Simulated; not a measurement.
**Geometry relaxation, with input and output: MgZnO₂ (part 3 of 3)**

Continued. System: MgZnO₂ (R3m, 4 atoms in the cell). Method: DFT, PBE, plane waves, PAW, no spin polarisation; cutoff 420 eV, 10×10×10 k-mesh, Fermi–Dirac smearing of 0.02 eV. The structure was built on a prototype by a generator; it need not be a known phase.

Geometry of the input (Å; fractional positions):
```
1.4686  0.8479  4.7963
-1.4686  0.8479  4.7963
0.0000  -1.6957  4.7963
Mg 1.0000  0.0000  -0.0000
Zn 0.5000  0.5000  0.5000
O  0.3750  0.3750  0.3750
O  0.8750  0.8750  0.8750
```

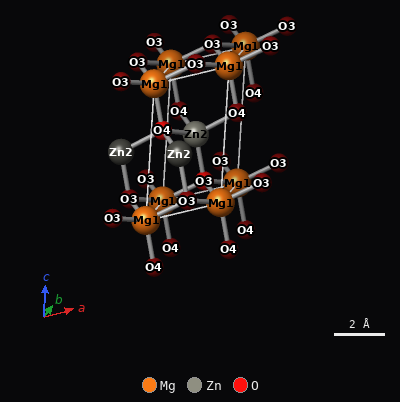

Figure 1. The geometry at step 6 of the log (ball-and-stick view of the reduced cell, seen slightly off an axis; neighbours outside the cell are drawn fainter; atoms are numbered from 1 in the order of the input).

The program's output, continued:
```
SCF iter   1: F=—  HF=-6380.806201 eV  |F-HF|=—  |Δ(HF+E_count)|=         —  Δρ=3.57e-4  dr2=4.69e-5  ethr=1.34e-7  ⟨swp⟩=2.0  Hψ=12857  notcnv=0
preconditioner: auto → none  [insulator: Δε(μ)=1.638 eV  Ē_g=13.113 eV  σ=0.020 eV  W_gap=1.00  n_scr=16 (ndim 8)  ℏωp=27.0 eV  f_vac=0.019  D(μ)=0.00/eV (n_scr^D=0)  ε∞_Penn≈5.3]
SCF iter   2: F=—  HF=-6380.806129 eV  |F-HF|=—  |Δ(HF+E_count)|=   7.18e-5  Δρ=1.55e-4  dr2=8.06e-6  ethr=1.34e-7  ⟨swp⟩=2.0  Hψ=3716  notcnv=0
SCF iter   3: F=—  HF=-6380.806127 eV  |F-HF|=—  |Δ(HF+E_count)|=   1.74e-6  Δρ=7.93e-5  dr2=1.69e-6  ethr=2.37e-8  ⟨swp⟩=2.2  Hψ=3707  notcnv=0
SCF iter   4: F=—  HF=-6380.806127 eV  |F-HF|=—  |Δ(HF+E_count)|=   2.50e-7  Δρ=3.25e-5  dr2=3.01e-7  ethr=4.98e-9  ⟨swp⟩=2.0  Hψ=3872  notcnv=0
SCF iter   5: F=-6380.806127 eV  HF=-6380.806127 eV  |F-HF|=7.70e-9  |Δ(HF+E_count)|=   5.33e-8  Δρ=1.10e-5  dr2=3.35e-8  ethr=8.72e-10  ⟨swp⟩=8.8  Hψ=16257  notcnv=0
SCF 11 converged in 5 iterations: F = -6380.806127 eV  dr2 = 3.35e-8
relax step  11: F+E_penalty+E_count = -6380.80612707 eV  Δ(F+E_penalty+E_count) = -4.816e-4 eV  max|allowed force component| = 1.514e-3 eV/Å  Δτ_max = 0.0015 Å  P = -0.002 GPa  Ω = 49.011 Å³  energy of the carried Pulay correction = -8.149e-3 eV  (5 SCF iters, dr2 threshold 2.96e-7 eV, accepted)
iter 1 solved again at ethr=1.75e-7 eV; its pass at ethr=3.10e-3 eV (dr2=5.94e-5 eV) is discarded
SCF iter   1: F=—  HF=-6380.813492 eV  |F-HF|=—  |Δ(HF+E_count)|=         —  Δρ=5.17e-4  dr2=1.17e-5  ethr=1.75e-7  ⟨swp⟩=3.0  Hψ=17268  notcnv=0
preconditioner: auto → none  [insulator: Δε(μ)=1.640 eV  Ē_g=13.114 eV  σ=0.020 eV  W_gap=1.00  n_scr=16 (ndim 8)  ℏωp=27.0 eV  f_vac=0.019  D(μ)=0.00/eV (n_scr^D=0)  ε∞_Penn≈5.3]
SCF iter   2: F=—  HF=-6380.814234 eV  |F-HF|=—  |Δ(HF+E_count)|=   7.42e-4  Δρ=2.66e-4  dr2=7.35e-6  ethr=3.45e-8  ⟨swp⟩=2.0  Hψ=3944  notcnv=0
SCF iter   3: F=—  HF=-6380.814438 eV  |F-HF|=—  |Δ(HF+E_count)|=   2.03e-4  Δρ=1.35e-4  dr2=1.87e-6  ethr=2.16e-8  ⟨swp⟩=2.0  Hψ=3737  notcnv=0
SCF iter   4: F=—  HF=-6380.814499 eV  |F-HF|=—  |Δ(HF+E_count)|=   6.11e-5  Δρ=1.80e-5  dr2=7.92e-8  ethr=5.50e-9  ⟨swp⟩=2.0  Hψ=3944  notcnv=0
SCF iter   5: F=—  HF=-6380.814499 eV  |F-HF|=—  |Δ(HF+E_count)|=   4.22e-7  Δρ=8.72e-6  dr2=1.07e-8  ethr=2.33e-10  ⟨swp⟩=2.0  Hψ=3707  notcnv=0
SCF iter   6: F=—  HF=-6380.814499 eV  |F-HF|=—  |Δ(HF+E_count)|=   1.81e-7  Δρ=3.33e-6  dr2=1.98e-9  ethr=3.15e-11  ⟨swp⟩=2.2  Hψ=3766  notcnv=0
SCF iter   7: F=—  HF=-6380.814499 eV  |F-HF|=—  |Δ(HF+E_count)|=   1.91e-8  Δρ=8.10e-7  dr2=8.70e-11  ethr=5.81e-12  ⟨swp⟩=2.0  Hψ=3712  notcnv=0
SCF iter   8: F=-6380.814499 eV  HF=-6380.814499 eV  |F-HF|=2.64e-11  |Δ(HF+E_count)|=  4.97e-10  Δρ=1.82e-7  dr2=4.53e-12  ethr=1.00e-12  ⟨swp⟩=5.9  Hψ=11194  notcnv=0
SCF 12 converged in 8 iterations: F = -6380.814499 eV  dr2 = 4.53e-12
relax step  12: F+E_penalty+E_count = -6380.81449945 eV  Δ(F+E_penalty+E_count) = -8.372e-3 eV  max|allowed force component| = 1.411e-3 eV/Å  Δτ_max = 0.0000 Å  P = +0.039 GPa  Ω = 49.011 Å³  stress off target by 4.49e-2 GPa  SCF on the basis re-selected at this cell (its energy is not comparable with the rows above)  (8 SCF iters)
basis re-selected at this cell: Δ(F+E_penalty+E_count) = -8.372e-3 eV, ΔP = +0.041 GPa vs the last step (what re-selecting the basis moved, of the pressure what is left beyond the Pulay correction that the steps carried, after the strain that the cell walked since its last selection, with what the two solves' SCF thresholds leave and, on support functions, any second-order correction that the steps lacked; it is no measure of the basis error at this ecutwfc). This SCF's stress stands 4.49e-2 GPa from its target on what of the cell is left free (relax.cell.stress_tol is 5.00e-2 GPa) and its largest allowed force component is 1.41e-3 eV/Å (relax.f_tol is 5.00e-3 eV/Å): within both
SCF converged after 8 iterations
Free energy (F): -6380.814499 eV
Harris-Foulkes:  -6380.814499 eV  (|F-HF|=2.64e-11)
Internal energy: -6380.814499 eV  (E = F + TS)
E sigma→0 (E₀):  -6380.814499 eV
Fermi energy:    6.746219 eV
--- Per-component energies (eV) ---
  E_band       = -315.494305
  E_kinetic    = 558.590429
  E_local      = -3915.829670  (includes V_loc(G=0)·N_el)
  E_nonlocal   = 810.144537
  E_hartree    = 1505.626433
  E_xc         = -314.065232
  E_vxc        = -278.164672  (∫ρ·V_xc dr)
  E_paw        = -2439.799451  (= ΣΔE_a)
  E_vpaw       = -501.492332  (= ΣTr[D̂ρ^β])
  E_aug_tail   = 0.004519  (compensation charges beyond the density's cutoff)
  E_ewald      = -2585.486063
  E_smearing   = -0.000000  (= −TS)
  E_closure    = -0.000000  (closes the sum)
  Σ components = -6380.814499   (vs F -6380.814499, Δ=0.00e0)
--- Forces (eV/Å), atoms counted from 1 ---
  atom   1  Mg     0.00000000     0.00000000    -0.00109303
  atom   2  Zn     0.00000000     0.00000000    -0.00094009
  atom   3  O     -0.00000000    -0.00000000     0.00062554
  atom   4  O      0.00000000     0.00000000     0.00141216
  max |Σ_I F_I| component: 4.58e-6 eV/Å
--- Stress (GPa, compression-positive) ---
        0.044875       0.000000      -0.000000
        0.000000       0.044875       0.000000
       -0.000000       0.000000       0.028656
  P = ⅓ Tr σ = 0.0395 GPa (0.395 kbar)
--- Band table (eV; the first three rows and the last of 116) ---
  k-point 0: bands = ["-66.7032", "-33.4723", "-33.4497", "-33.4497", "-11.2486", "-10.5285", "0.8290", "0.8290", "1.0760", "1.5819", "1.7290", "1.7290", "4.7480", "4.7480", "5.6815", "5.9038", "5.9038", "7.5431", "12.7895", "14.2644", "18.9098"]
  k-point 1: bands = ["-66.7030", "-33.4720", "-33.4524", "-33.4503", "-11.1959", "-10.5061", "0.8011", "0.8642", "1.1167", "1.5589", "1.7269", "1.8247", "4.4933", "4.7131", "5.3696", "5.6441", "5.8110", "8.1702", "13.1286", "14.1755", "18.1669"]
  k-point 2: bands = ["-66.7026", "-33.4713", "-33.4595", "-33.4519", "-11.0526", "-10.4495", "0.7448", "0.9552", "1.2069", "1.5165", "1.7292", "2.0874", "3.9386", "4.5207", "4.6192", "5.4586", "5.5681", "9.3056", "13.6785", "14.1958", "16.9868"]
  k-point 115: bands = ["-66.7032", "-33.4724", "-33.4497", "-33.4497", "-11.0427", "-10.7572", "0.7343", "0.8277", "0.8277", "1.7374", "1.7374", "2.3929", "4.4755", "4.7633", "4.7633", "5.8617", "5.8617", "9.5457", "10.6777", "17.1984", "17.2746"]
--- Relaxed structure (10 steps of the walk, 10 accepted, 2 SCFs on fresh bases) ---
  F+E_penalty+E_count = -6380.81449945 eV   max|allowed force component| = 1.411e-3 eV/Å   (the final SCF, on the basis selected at the relaxed cell)
  cell:  # Å, volume = 49.0111 Å³
    - [1.6341888120180388, 0.9434993505252888, 5.297848153506891]
    - [-1.6341888120180388, 0.9434993505252888, 5.297848153506891]
    - [7.716443265551427e-17, -1.8869987010505782, 5.297848153506891]
  atoms:
    - { symbol: Mg, position: [1.0014042575140176, 0.0014042575140177371, 0.0014042575140176816] }
    - { symbol: Zn, position: [0.49912973885347217, 0.4991297388534721, 0.49912973885347217] }
    - { symbol: O, position: [0.37356936009113545, 0.3735693600911354, 0.3735693600911354] }
    - { symbol: O, position: [0.8758966435413752, 0.8758966435413751, 0.8758966435413753] }
```

File rho_z.tsv:
```
# z_ang	rho[e/angstrom^3]
# format = dft-planar-average/11
# lattice	1.634188812	0.943499351	5.297848154
# lattice	-1.634188812	0.943499351	5.297848154
# lattice	0.000000000	-1.886998701	5.297848154
# sites	4
# site	12	1.634188812	0.943499351	5.320166783
# site	30	0.000000000	-0.000000000	7.932940696
# site	8	0.000000000	-0.000000000	5.937341234
# site	8	0.000000000	-0.000000000	13.921102247
0.000000	1.044396e0
0.234328	9.194378e-1
0.468656	7.082007e-1
0.702984	5.020106e-1
0.937312	3.751842e-1
1.171640	3.510607e-1
1.405969	4.046524e-1
1.640297	4.969666e-1
1.874625	6.133623e-1
2.108953	7.697437e-1
2.343281	9.728875e-1
2.577609	1.157105e0
2.811937	1.193925e0
3.046265	1.026778e0
3.280593	7.540989e-1
3.514921	5.220965e-1
3.749249	3.965431e-1
3.983577	3.650741e-1
4.217906	3.935224e-1
4.452234	4.606805e-1
4.686562	5.685794e-1
4.920890	7.230797e-1
5.155218	8.992904e-1
5.389546	1.030609e0
```

File v_z.tsv:
```
# z_ang	v_es[eV]	v_tot[eV]
# format = dft-planar-average/11
# xc	pbe
# density_cutoff_ev	1680
# datasets	Mg=:simpson_from_first_knot:soft	Zn=:simpson_from_first_knot:soft	O=:simpson_from_first_knot:soft
# lattice	1.634188812	0.943499351	5.297848154
# lattice	-1.634188812	0.943499351	5.297848154
# lattice	0.000000000	-1.886998701	5.297848154
# sites	4
# site	12	1.634188812	0.943499351	5.320166783
# site	30	0.000000000	-0.000000000	7.932940696
# site	8	0.000000000	-0.000000000	5.937341234
# site	8	0.000000000	-0.000000000	13.921102247
0.000000	1.283040e0	-8.314045e0
0.234328	2.170329e0	-7.326807e0
0.468656	3.440963e0	-5.933828e0
0.702984	4.609734e0	-4.681488e0
0.937312	4.970007e0	-4.313427e0
1.171640	4.646090e0	-4.706204e0
1.405969	3.940422e0	-5.598379e0
1.640297	3.035985e0	-6.820838e0
1.874625	2.199554e0	-8.040006e0
2.108953	1.637437e0	-8.971975e0
2.343281	1.457157e0	-9.421686e0
2.577609	1.666185e0	-9.323968e0
2.811937	2.203903e0	-8.747925e0
3.046265	2.969197e0	-7.808251e0
3.280593	3.892284e0	-6.608549e0
3.514921	4.593758e0	-5.582779e0
3.749249	4.630162e0	-5.215406e0
3.983577	4.339398e0	-5.237919e0
4.217906	3.951141e0	-5.491713e0
4.452234	3.369580e0	-6.073444e0
4.686562	2.569766e0	-6.944923e0
4.920890	1.681593e0	-7.906969e0
5.155218	1.032367e0	-8.604272e0
5.389546	8.837327e-1	-8.761263e0
```

Trajectory as extended XYZ (Å, eV, eV/Å), 12 frames, from step=1 to step=12:
```
4
Lattice="1.4686 0.8479 4.7963 -1.4686 0.8479 4.7963 0.0000 -1.6957 4.7963" Properties=species:S:1:pos:R:3:forces:R:3 step=1 energy=-6378.46713 pressure_GPa=74.51
Mg    1.4686    0.8479    4.7963    0.0000   0.0000   0.2940
Zn    0.0000    0.0000    7.1944    0.0000   0.0000  -0.2309
O     0.0000    0.0000    5.3958    0.0000   0.0000  -0.9368
O     0.0000    0.0000   12.5902    0.0000   0.0000   0.8737
4
Lattice="1.5307 0.8838 4.9737 -1.5307 0.8838 4.9737 0.0000 -1.7675 4.9737" Properties=species:S:1:pos:R:3:forces:R:3 step=2 energy=-6379.96085 pressure_GPa=34.29
Mg    1.5307    0.8838    4.9820    0.0000   0.0000   0.2616
Zn    0.0000    0.0000    7.4573    0.0000   0.0000  -0.1794
O     0.0000    0.0000    5.5793    0.0000   0.0000  -0.3094
O     0.0000    0.0000   13.0671    0.0000   0.0000   0.2272
4
Lattice="1.6042 0.9262 5.1187 -1.6042 0.9262 5.1187 0.0000 -1.8523 5.1187" Properties=species:S:1:pos:R:3:forces:R:3 step=3 energy=-6380.56442 pressure_GPa=6.03
Mg    1.6042    0.9262    5.1462    0.0000   0.0000   0.0244
Zn    0.0000    0.0000    7.6773    0.0000   0.0000   0.0241
O     0.0000    0.0000    5.7334    0.0000   0.0000  -0.1751
O     0.0000    0.0000   13.4352    0.0000   0.0000   0.1267
4
Lattice="1.6136 0.9316 5.2016 -1.6136 0.9316 5.2016 0.0000 -1.8632 5.2016" Properties=species:S:1:pos:R:3:forces:R:3 step=4 energy=-6380.59190 pressure_GPa=0.93
Mg    1.6136    0.9316    5.2270    0.0000   0.0000  -0.0215
Zn    0.0000    0.0000    7.7963    0.0000   0.0000  -0.0325
O     0.0000    0.0000    5.8272    0.0000   0.0000  -0.0373
O     0.0000    0.0000   13.6598    0.0000   0.0000   0.0914
4
Lattice="1.6132 0.9314 5.2348 -1.6132 0.9314 5.2348 0.0000 -1.8627 5.2348" Properties=species:S:1:pos:R:3:forces:R:3 step=5 energy=-6380.59263 pressure_GPa=-0.11
Mg    1.6132    0.9314    5.2564    0.0000   0.0000  -0.0007
Zn    0.0000    0.0000    7.8352    0.0000   0.0000   0.0563
O     0.0000    0.0000    5.8663    0.0000   0.0000  -0.0047
O     0.0000    0.0000   13.7596    0.0000   0.0000  -0.0504
4
Lattice="1.6127 0.9311 5.2356 -1.6127 0.9311 5.2356 0.0000 -1.8621 5.2356" Properties=species:S:1:pos:R:3:forces:R:3 step=6 energy=-6380.59288 pressure_GPa=-0.01
Mg    1.6127    0.9311    5.2559    0.0000   0.0000   0.0162
Zn    0.0000    0.0000    7.8402    0.0000   0.0000  -0.0069
O     0.0000    0.0000    5.8682    0.0000   0.0000  -0.0116
O     0.0000    0.0000   13.7585    0.0000   0.0000   0.0023
4
Lattice="1.6127 0.9311 5.2348 -1.6127 0.9311 5.2348 0.0000 -1.8622 5.2348" Properties=species:S:1:pos:R:3:forces:R:3 step=7 energy=-6380.59291 pressure_GPa=0.00
Mg    1.6127    0.9311    5.2562    0.0000   0.0000  -0.0024
Zn    0.0000    0.0000    7.8386    0.0000   0.0000   0.0010
O     0.0000    0.0000    5.8664    0.0000   0.0000   0.0001
O     0.0000    0.0000   13.7565    0.0000   0.0000   0.0012
4
Lattice="1.6127 0.9311 5.2348 -1.6127 0.9311 5.2348 0.0000 -1.8622 5.2348" Properties=species:S:1:pos:R:3:forces:R:3 step=8 energy=-6380.78580 pressure_GPa=5.10
Mg    1.6127    0.9311    5.2562    0.0000   0.0000  -0.0008
Zn    0.0000    0.0000    7.8386    0.0000   0.0000  -0.0040
O     0.0000    0.0000    5.8664    0.0000   0.0000  -0.0223
O     0.0000    0.0000   13.7565    0.0000   0.0000   0.0271
4
Lattice="1.6302 0.9412 5.2830 -1.6302 0.9412 5.2830 0.0000 -1.8824 5.2830" Properties=species:S:1:pos:R:3:forces:R:3 step=9 energy=-6380.80686 pressure_GPa=0.95
Mg    1.6302    0.9412    5.3051    0.0000   0.0000   0.0060
Zn    0.0000    0.0000    7.9112    0.0000   0.0000  -0.0038
O     0.0000    0.0000    5.9201    0.0000   0.0000   0.0007
O     0.0000    0.0000   13.8825    0.0000   0.0000  -0.0028
4
Lattice="1.6343 0.9436 5.3056 -1.6343 0.9436 5.3056 0.0000 -1.8871 5.3056" Properties=species:S:1:pos:R:3:forces:R:3 step=10 energy=-6380.80565 pressure_GPa=-0.19
Mg    1.6343    0.9436    5.3283    0.0000   0.0000  -0.0178
Zn    0.0000    0.0000    7.9428    0.0000   0.0000   0.0121
O     0.0000    0.0000    5.9464    0.0000   0.0000   0.0055
O     0.0000    0.0000   13.9423    0.0000   0.0000   0.0002
4
Lattice="1.6342 0.9435 5.2978 -1.6342 0.9435 5.2978 0.0000 -1.8870 5.2978" Properties=species:S:1:pos:R:3:forces:R:3 step=11 energy=-6380.80613 pressure_GPa=-0.00
Mg    1.6342    0.9435    5.3202    0.0000   0.0000  -0.0013
Zn    0.0000    0.0000    7.9329    0.0000   0.0000  -0.0010
O     0.0000    0.0000    5.9373    0.0000   0.0000   0.0008
O     0.0000    0.0000   13.9211    0.0000   0.0000   0.0015
4
Lattice="1.6342 0.9435 5.2978 -1.6342 0.9435 5.2978 0.0000 -1.8870 5.2978" Properties=species:S:1:pos:R:3:forces:R:3 step=12 energy=-6380.81450 pressure_GPa=0.04
Mg    1.6342    0.9435    5.3202    0.0000   0.0000  -0.0011
Zn    0.0000    0.0000    7.9329    0.0000   0.0000  -0.0009
O     0.0000    0.0000    5.9373    0.0000   0.0000   0.0006
O     0.0000    0.0000   13.9211    0.0000   0.0000   0.0014
```

Summary:

```tsv
quantity	value
outcome	converged
space group (tolerance 0.01 Å)	R3m (160)
electrons treated	34
free energy	−6380.8145 eV
Fermi energy	6.746 eV
gap on the k-point mesh	1.64 eV
pressure	0.04 GPa
final volume	49.01 Å³
largest force (length of the vector) at the end	0.001 eV/Å
final cell	a = 5.624 Å, b = 5.624 Å, c = 5.624 Å, α = 33.79°, β = 33.79°, γ = 33.79°
hardware	2 threads of Arm Neoverse V2, 24 GiB of memory available, shared host
wall time	64 s (CPU time 2.1 min)
peak memory	0.45 GiB
```
